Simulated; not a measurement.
# Ge2TeSe: how the settings move a single-point run

How sensitive is a single-point run of Ge2TeSe to its settings? A reference run comes first, then six runs with altered input. The cell is built on a prototype (ordering on rocksalt) and needn't be the phase found in nature.

Method: reference: DFT, PBE, plane waves, PAW.

2 further runs of the same task are left out: 1 for a known fault of the program, 1 that didn't finish.

### 1 Starting point

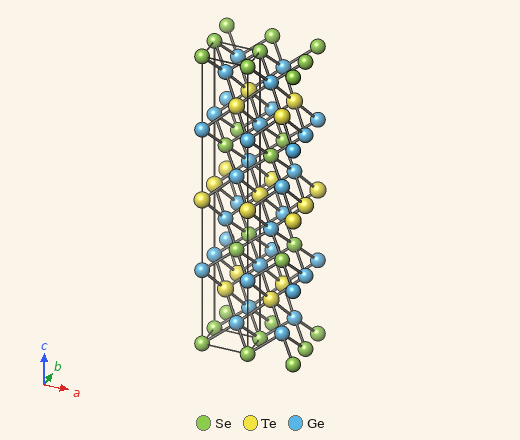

Start, viewed slightly off an axis; selenium green, tellurium yellow, germanium blue. 2×2×1 cells are drawn. Atoms on the faces are drawn again on the opposite ones. The cell drawn here is the conventional one.

Coordinates:

```xyz
4
Lattice="2.0543 1.1861 6.6782 -2.0543 1.1861 6.6782 0.0000 -2.3721 6.6782" Properties=species:S:1:pos:R:3 pbc="T T T"
Se    2.0543    1.1861    6.6782
Te    0.0000    0.0000   10.0173
Ge    0.0000    0.0000    5.1130
Ge    0.0000    0.0000   14.9217
```

### 2 Reference

File input.yaml:

```yaml
crystal:
  lattice:
    - [2.0543391937, 1.1860732865, 6.6782109362]
    - [-2.0543391937, 1.1860732865, 6.6782109362]
    - [0.0, -2.372146573, 6.6782109362]
  atoms:
    - { symbol: Se, position: [1.0, 0.0, 0.0] }
    - { symbol: Te, position: [0.5, 0.5, 0.5] }
    - { symbol: Ge, position: [0.2552059458, 0.2552059458, 0.2552059458] }
    - { symbol: Ge, position: [0.7447940542, 0.7447940542, 0.7447940542] }
kpoints:
  mp_grid: { grid: [6, 6, 6] }
hamiltonian:
  xc: pbe
scf:
  occupations: { method: fixed }
  n_extra_bands: 5
output:
  forces: true
  stress: true
  eigenvalues: true
```

Started as:

```sh
$ dft run input.yaml --threads 4 --pin off --max-ram 3686MiB --backend cpu --events-out ev --progress --plain --runs-dir out
```

Log, shortened:

```text
Warning: RAYON_NUM_THREADS=4 ignored (pool sized by the plan → 4); use --threads N
[...]
scf.n_extra_bands = 5 over 30 filled bands (N_el = 60.0): the run solves 35 bands
[...]
Pseudopotentials: kind: paw
Pseudopotential: Se, paw, valence charge 16, recommended cutoff 420 eV (normal), Se.paw
Pseudopotential: Te, paw, valence charge 16, recommended cutoff 420 eV (normal), Te.paw
Pseudopotential: Ge, paw, valence charge 14, recommended cutoff 420 eV (normal), Ge.paw
Functional definition: PBE
[...]
Crystal: 4 atoms, lattice volume = 97.633 Å³
Basis set: ecut = 420 eV, 1901 PW (Γ), FFT grids on a1−a3, a2−a3, a3, exchange–correlation on 60×60×96 points (8 copies of the dense FFT grid, shifted against one another)
Bands: 35, of which v1, the nominal top of the filled ones, is band 30 counted from 1 (29 counted from 0)
Symmetry: 12 space group operations
Space group: R-3m (ITA 166), of the structure as read, at distance tolerance 4.6e-5 Å
k-points: 32 of 216
[...]
SCF iter   1: F=—  HF=-21039.532951 eV  |F-HF|=—  |Δ(HF+E_count)|=         —  Δρ=2.28e-3  dr2=1.14e-2  ethr=1.77e-3  ⟨swp⟩=5.1  Hψ=3681  notcnv=0  defer=84
[...]
SCF iter   6: F=-21039.529563 eV  HF=-21039.529563 eV  |F-HF|=4.89e-8  |Δ(HF+E_count)|=   3.48e-7  Δρ=1.08e-5  dr2=9.82e-8  ethr=1.67e-10  ⟨swp⟩=11.2  Hψ=5926  notcnv=0
[...]
SCF converged after 6 iterations
Free energy (F): -21039.529563 eV
[...]
E sigma→0 (E₀):  -21039.529563 eV
Fermi energy:    9.615853 eV
[...]
--- Forces (eV/Å), atoms counted from 1 ---
  atom   1  Se     0.00000000     0.00000000    -0.00000000
  atom   2  Te    -0.00000000     0.00000000    -0.00000000
  atom   3  Ge    -0.00000000     0.00000000     0.03383688
  atom   4  Ge     0.00000000    -0.00000000    -0.03383688
[...]
--- Stress (GPa, compression-positive) ---
        1.113411       0.000000       0.000000
        0.000000       1.113411       0.000000
        0.000000       0.000000       1.172071
  P = ⅓ Tr σ = 1.1330 GPa (11.330 kbar)
--- Band table (eV; the first three rows and the last of 32) ---
[...]
```

Run time: 5 s. Hardware: 4 threads of an x86-64 CPU, shared host; peak memory 0.5 GiB.

### 3 Variant: ecutrho_ratio 12

input.yaml: that of step 2 with these lines changed.

```diff
@@ -17,2 +17,3 @@
   n_extra_bands: 5
+  max_iter: 68
 output:
@@ -21 +22,3 @@
   eigenvalues: true
+basis:
+  ecutrho_ratio: 12
```

Started as:

```sh
$ dft run input.yaml --threads 4 --pin off --max-ram 3686MiB --backend cpu --events-out ev --progress --plain --runs-dir out
```

Log, shortened:

```text
Warning: RAYON_NUM_THREADS=4 ignored (pool sized by the plan → 4); use --threads N
[...]
scf.n_extra_bands = 5 over 30 filled bands (N_el = 60.0): the run solves 35 bands
[...]
[... 5 set-up lines as earlier in the session ...]
[...]
Crystal: 4 atoms, lattice volume = 97.633 Å³
Basis set: ecut = 420 eV, 1901 PW (Γ), FFT grids on a1−a3, a2−a3, a3, exchange–correlation on 96×96×180 points (8 copies of the dense FFT grid, shifted against one another)
Bands: 35, of which v1, the nominal top of the filled ones, is band 30 counted from 1 (29 counted from 0)
[... 2 set-up lines as earlier in the session ...]
k-points: 32 of 216
[...]
SCF iter   1: F=—  HF=-21039.532984 eV  |F-HF|=—  |Δ(HF+E_count)|=         —  Δρ=2.29e-3  dr2=1.14e-2  ethr=1.77e-3  ⟨swp⟩=5.1  Hψ=3678  notcnv=0  defer=85
[...]
SCF iter   7: F=-21039.529533 eV  HF=-21039.529533 eV  |F-HF|=3.38e-10  |Δ(HF+E_count)|=   8.14e-8  Δρ=2.61e-6  dr2=6.93e-9  ethr=1.67e-10  ⟨swp⟩=10.2  Hψ=4973  notcnv=0
[...]
SCF converged after 7 iterations
Free energy (F): -21039.529533 eV
[...]
E sigma→0 (E₀):  -21039.529533 eV
Fermi energy:    9.615758 eV
[...]
--- Forces (eV/Å), atoms counted from 1 ---
  atom   1  Se     0.00000000    -0.00000000    -0.00000000
  atom   2  Te     0.00000000     0.00000000     0.00000000
  atom   3  Ge    -0.00000000     0.00000000     0.03386347
  atom   4  Ge     0.00000000    -0.00000000    -0.03386347
[...]
--- Stress (GPa, compression-positive) ---
        1.113518       0.000000       0.000000
        0.000000       1.113518       0.000000
        0.000000       0.000000       1.172191
  P = ⅓ Tr σ = 1.1331 GPa (11.331 kbar)
--- Band table (eV; the first three rows and the last of 32) ---
[...]
```

Run time: 6.9 s. Hardware: 4 threads of an x86-64 CPU, shared host; peak memory 0.67 GiB.

Changing the numerical grids hardly moves the energy: 0.0 meV/atom.

### 4 Variant: occupations.method gaussian, occupations.width 0.2

input.yaml: that of step 2 with these lines changed.

```diff
@@ -15,3 +15,3 @@
 scf:
-  occupations: { method: fixed }
+  occupations: { method: gaussian, width: 0.2 }
   n_extra_bands: 5
```

Started as:

```sh
$ dft run input.yaml --threads 4 --pin off --max-ram 3686MiB --backend cpu --events-out ev --progress --plain --runs-dir out
```

Log, shortened:

```text
Warning: RAYON_NUM_THREADS=4 ignored (pool sized by the plan → 4); use --threads N
[...]
scf.n_extra_bands = 5 over 30 filled bands (N_el = 60.0): the run solves 35 bands
[...]
[... 5 set-up lines as earlier in the session ...]
[...]
Crystal: 4 atoms, lattice volume = 97.633 Å³
Basis set: ecut = 420 eV, 1901 PW (Γ), FFT grids on a1−a3, a2−a3, a3, exchange–correlation on 60×60×96 points (8 copies of the dense FFT grid, shifted against one another)
Bands: 35, of which v1, the nominal top of the filled ones, is band 30 counted from 1 (29 counted from 0)
[... 1 set-up line as earlier in the session ...]
[...]
k-points: 32 of 216
[...]
SCF iter   1: F=—  HF=-21039.533964 eV  |F-HF|=—  |Δ(HF+E_count)|=         —  Δρ=2.24e-3  dr2=1.12e-2  ethr=1.77e-3  ⟨swp⟩=5.9  Hψ=4156  notcnv=0
[...]
SCF iter   7: F=-21039.530642 eV  HF=-21039.530642 eV  |F-HF|=1.02e-9  |Δ(HF+E_count)|=   6.57e-8  Δρ=2.90e-6  dr2=8.54e-9  ethr=1.67e-10  ⟨swp⟩=4.0  Hψ=3591  notcnv=0
[...]
SCF converged after 7 iterations
Free energy (F): -21039.530642 eV
[...]
E sigma→0 (E₀):  -21039.528990 eV
Entropy (-TS):   -0.003304 eV (-0.826 meV/atom)
Fermi energy:    9.731711 eV
[...]
--- Forces (eV/Å), atoms counted from 1 ---
  atom   1  Se     0.00000000     0.00000000     0.00000000
  atom   2  Te     0.00000000    -0.00000000     0.00000000
  atom   3  Ge    -0.00000000     0.00000000     0.03540019
  atom   4  Ge     0.00000000    -0.00000000    -0.03540019
[...]
--- Stress (GPa, compression-positive) ---
        1.087646       0.000000       0.000000
        0.000000       1.087646       0.000000
        0.000000       0.000000       1.130093
  P = ⅓ Tr σ = 1.1018 GPa (11.018 kbar)
--- Band table (eV; the first three rows and the last of 32) ---
[...]
```

It took 4.8 s on 4 threads of an x86-64 CPU, shared host; peak memory 0.51 GiB.

Changing the smearing leaves the energy as it was (+0.1 meV/atom). Cost: 7 SCF cycles against 6.

### 5 Variant: occupations.method methfessel_paxton, occupations.width 0.001

input.yaml: that of step 2 with these lines changed.

```diff
@@ -15,3 +15,3 @@
 scf:
-  occupations: { method: fixed }
+  occupations: { method: methfessel_paxton, width: 0.001 }
   n_extra_bands: 5
```

Started as:

```sh
$ dft run input.yaml --threads 4 --pin off --max-ram 3686MiB --backend cpu --events-out ev --progress --plain --runs-dir out
```

Log, shortened:

```text
Warning: RAYON_NUM_THREADS=4 ignored (pool sized by the plan → 4); use --threads N
[...]
scf.n_extra_bands = 5 over 30 filled bands (N_el = 60.0): the run solves 35 bands
[...]
[... 5 set-up lines as earlier in the session ...]
[...]
Crystal: 4 atoms, lattice volume = 97.633 Å³
Basis set: ecut = 420 eV, 1901 PW (Γ), FFT grids on a1−a3, a2−a3, a3, exchange–correlation on 60×60×96 points (8 copies of the dense FFT grid, shifted against one another)
Bands: 35, of which v1, the nominal top of the filled ones, is band 30 counted from 1 (29 counted from 0)
[... 1 set-up line as earlier in the session ...]
[...]
Free energy (F): -21039.529563 eV
[...]
E sigma→0 (E₀):  -21039.529563 eV
Fermi energy:    9.739882 eV
Step filling:    the computed levels leave a gap of 0.2482 eV = 248.2 smearing widths at the electron count; against every level under it full and every level over it empty, smearing changes F+E_penalty+E_count by +0.00e0 meV and its σ→0 estimate by +0.00e0 meV
[...]
--- Forces (eV/Å), atoms counted from 1 ---
  atom   1  Se     0.00000000     0.00000000     0.00000000
  atom   2  Te     0.00000000    -0.00000000     0.00000000
  atom   3  Ge    -0.00000000     0.00000000     0.03385780
  atom   4  Ge     0.00000000    -0.00000000    -0.03385780
[...]
--- Stress (GPa, compression-positive) ---
        1.113469       0.000000       0.000000
        0.000000       1.113469       0.000000
        0.000000       0.000000       1.172177
  P = ⅓ Tr σ = 1.1330 GPa (11.330 kbar)
--- Band table (eV; the first three rows and the last of 32) ---
[...]
```

Wall time 5.3 s (4 threads of an x86-64 CPU, shared host); peak memory 0.51 GiB.

The changed input (smearing) leaves the energy the same to the digits printed. Cost: 7 SCF cycles against 6.

### 6 Variant: occupations.method gaussian, occupations.width 0.05

input.yaml: that of step 2 with these lines changed.

```diff
@@ -15,3 +15,3 @@
 scf:
-  occupations: { method: fixed }
+  occupations: { method: gaussian, width: 0.05 }
   n_extra_bands: 5
```

Started as:

```sh
$ dft run input.yaml --threads 4 --pin off --max-ram 3686MiB --backend cpu --events-out ev --progress --plain --runs-dir out
```

Log, shortened:

```text
Warning: RAYON_NUM_THREADS=4 ignored (pool sized by the plan → 4); use --threads N
[...]
scf.n_extra_bands = 5 over 30 filled bands (N_el = 60.0): the run solves 35 bands
[...]
[... 5 set-up lines as earlier in the session ...]
[...]
Crystal: 4 atoms, lattice volume = 97.633 Å³
Basis set: ecut = 420 eV, 1901 PW (Γ), FFT grids on a1−a3, a2−a3, a3, exchange–correlation on 60×60×96 points (8 copies of the dense FFT grid, shifted against one another)
Bands: 35, of which v1, the nominal top of the filled ones, is band 30 counted from 1 (29 counted from 0)
[... 1 set-up line as earlier in the session ...]
[...]
k-points: 32 of 216
[...]
SCF iter   1: F=—  HF=-21039.532934 eV  |F-HF|=—  |Δ(HF+E_count)|=         —  Δρ=2.29e-3  dr2=1.15e-2  ethr=1.77e-3  ⟨swp⟩=6.4  Hψ=4360  notcnv=0
[...]
SCF iter   7: F=-21039.529563 eV  HF=-21039.529563 eV  |F-HF|=9.71e-10  |Δ(HF+E_count)|=   7.54e-8  Δρ=2.85e-6  dr2=7.93e-9  ethr=1.67e-10  ⟨swp⟩=4.0  Hψ=3580  notcnv=0
[...]
SCF converged after 7 iterations
Free energy (F): -21039.529563 eV
[...]
E sigma→0 (E₀):  -21039.529563 eV
Entropy (-TS):   -0.000002 eV (-0.000 meV/atom)
Fermi energy:    9.740048 eV
[...]
--- Forces (eV/Å), atoms counted from 1 ---
  atom   1  Se     0.00000000     0.00000000     0.00000000
  atom   2  Te     0.00000000     0.00000000     0.00000000
  atom   3  Ge    -0.00000000     0.00000000     0.03386028
  atom   4  Ge     0.00000000    -0.00000000    -0.03386028
[...]
--- Stress (GPa, compression-positive) ---
        1.113451       0.000000       0.000000
        0.000000       1.113451       0.000000
        0.000000       0.000000       1.172139
  P = ⅓ Tr σ = 1.1330 GPa (11.330 kbar)
--- Band table (eV; the first three rows and the last of 32) ---
[...]
```

Wall time 4.9 s (4 threads of an x86-64 CPU, shared host); peak memory 0.51 GiB.

Changing the smearing leaves the energy as it was (0.0 meV/atom). Cost: 7 SCF cycles against 6.

### 7 Variant: occupations.method cold, occupations.width 0.05

input.yaml: that of step 2 with these lines changed.

```diff
@@ -15,3 +15,3 @@
 scf:
-  occupations: { method: fixed }
+  occupations: { method: cold, width: 0.05 }
   n_extra_bands: 5
```

Started as:

```sh
$ dft run input.yaml --threads 4 --pin off --max-ram 3686MiB --backend cpu --events-out ev --progress --plain --runs-dir out
```

Log, shortened:

```text
Warning: RAYON_NUM_THREADS=4 ignored (pool sized by the plan → 4); use --threads N
[...]
scf.n_extra_bands = 5 over 30 filled bands (N_el = 60.0): the run solves 35 bands
[...]
[... 5 set-up lines as earlier in the session ...]
[...]
Crystal: 4 atoms, lattice volume = 97.633 Å³
Basis set: ecut = 420 eV, 1901 PW (Γ), FFT grids on a1−a3, a2−a3, a3, exchange–correlation on 60×60×96 points (8 copies of the dense FFT grid, shifted against one another)
Bands: 35, of which v1, the nominal top of the filled ones, is band 30 counted from 1 (29 counted from 0)
[... 1 set-up line as earlier in the session ...]
[...]
F+E_penalty+E_count: -21039.529563 eV  (lagrangian_ev)
[...]
E sigma→0 (E₀):  -21039.529562 eV
Fermi energy:    9.763773 eV
Smearing:        width narrowed from 0.0500 eV (input) to 0.0353 eV after iteration 7, whose occupations did not sum to the number of electrons (Fermi level in a gap)
Step filling:    the computed levels leave a gap of 0.2482 eV = 7.0 smearing widths at the electron count; against every level under it full and every level over it empty, smearing changes F+E_penalty+E_count by +1.35e-8 meV and its σ→0 estimate by -7.93e-7 meV
[...]
--- Forces (eV/Å), atoms counted from 1 ---
  atom   1  Se     0.00000000     0.00000000    -0.00000000
  atom   2  Te     0.00000000    -0.00000000     0.00000000
  atom   3  Ge    -0.00000000     0.00000000     0.03385444
  atom   4  Ge     0.00000000    -0.00000000    -0.03385444
[...]
--- Stress (GPa, compression-positive) ---
        1.113484       0.000000       0.000000
        0.000000       1.113484       0.000000
        0.000000       0.000000       1.172175
  P = ⅓ Tr σ = 1.1330 GPa (11.330 kbar)
--- Band table (eV; the first three rows and the last of 32) ---
[...]
```

Run time: 6.3 s. Hardware: 4 threads of an x86-64 CPU, shared host; peak memory 0.51 GiB.

Changing the smearing leaves the energy as it was (0.0 meV/atom). Cost: 9 SCF cycles against 6.

### 8 Changed: ecutwfc 900

input.yaml: that of step 2 with these lines changed.

```diff
@@ -21 +21,3 @@
   eigenvalues: true
+basis:
+  ecutwfc: 900
```

Started as:

```sh
$ dft run input.yaml --threads 4 --pin off --max-ram 3686MiB --backend cpu --events-out ev --progress --plain --runs-dir out
```

Log, shortened:

```text
Warning: RAYON_NUM_THREADS=4 ignored (pool sized by the plan → 4); use --threads N
[...]
scf.n_extra_bands = 5 over 30 filled bands (N_el = 60.0): the run solves 35 bands
[...]
[... 5 set-up lines as earlier in the session ...]
[...]
Crystal: 4 atoms, lattice volume = 97.633 Å³
Basis set: ecut = 900 eV, 5961 PW (Γ), FFT grids on a1−a3, a2−a3, a3, exchange–correlation on 90×90×144 points (8 copies of the dense FFT grid, shifted against one another)
Bands: 35, of which v1, the nominal top of the filled ones, is band 30 counted from 1 (29 counted from 0)
[... 2 set-up lines as earlier in the session ...]
k-points: 32 of 216
[...]
SCF iter   1: F=—  HF=-21039.537061 eV  |F-HF|=—  |Δ(HF+E_count)|=         —  Δρ=2.30e-3  dr2=1.16e-2  ethr=1.77e-3  ⟨swp⟩=5.1  Hψ=3749  notcnv=0  defer=80
[...]
SCF iter   6: F=-21039.533807 eV  HF=-21039.533807 eV  |F-HF|=4.14e-8  |Δ(HF+E_count)|=   2.86e-7  Δρ=1.08e-5  dr2=9.32e-8  ethr=1.67e-10  ⟨swp⟩=11.2  Hψ=5960  notcnv=0
[...]
SCF converged after 6 iterations
Free energy (F): -21039.533807 eV
[...]
E sigma→0 (E₀):  -21039.533807 eV
Fermi energy:    9.615791 eV
[...]
--- Forces (eV/Å), atoms counted from 1 ---
  atom   1  Se     0.00000000     0.00000000    -0.00000000
  atom   2  Te    -0.00000000     0.00000000     0.00000000
  atom   3  Ge    -0.00000000     0.00000000     0.03376820
  atom   4  Ge     0.00000000    -0.00000000    -0.03376820
[...]
--- Stress (GPa, compression-positive) ---
        1.110857       0.000000       0.000000
        0.000000       1.110857       0.000000
        0.000000       0.000000       1.169178
  P = ⅓ Tr σ = 1.1303 GPa (11.303 kbar)
--- Band table (eV; the first three rows and the last of 32) ---
[...]
```

Wall time 11 s (4 threads of an x86-64 CPU, shared host); peak memory 0.83 GiB.

Changing the cutoff moves the energy by -1.1 meV/atom. More plane waves (900 against 420 eV) lower the energy, so the reference carries about that much basis error. Cost: 11 s against 5 s.

### 9 Side by side

```
                                                             run     ending        energy change  pressure (GPa)  gap (eV)  force (eV/Å)  cycles   time
                                                       reference  converged                    0             1.1      0.25          0.03       6    5 s
                                             1: ecutrho_ratio 12  converged         0.0 meV/atom             1.1      0.25          0.03       7  6.9 s
           2: occupations.method gaussian, occupations.width 0.2  converged  +0.1 meV/atom (σ→0)             1.1      0.25          0.04       7  4.8 s
3: occupations.method methfessel_paxton, occupations.width 0.001  converged   0.0 meV/atom (σ→0)             1.1      0.25          0.03       7  5.3 s
          4: occupations.method gaussian, occupations.width 0.05  converged   0.0 meV/atom (σ→0)             1.1      0.25          0.03       7  4.9 s
              5: occupations.method cold, occupations.width 0.05  converged   0.0 meV/atom (σ→0)             1.1      0.25          0.03       9  6.3 s
                                                  6: ecutwfc 900  converged        -1.1 meV/atom             1.1      0.25          0.03       6   11 s
```

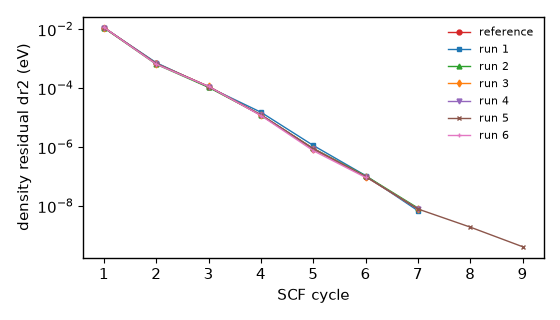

Residual by cycle in the longest SCF loop of each run; runs are numbered as in the table.

Of the variants the dearest is «ecutwfc 900» (11 s), the cheapest «occupations.method gaussian, occupations.width 0.2» (4.8 s), on a shared host. The gap of the reference lacks spin-orbit coupling, though the cell holds Te.
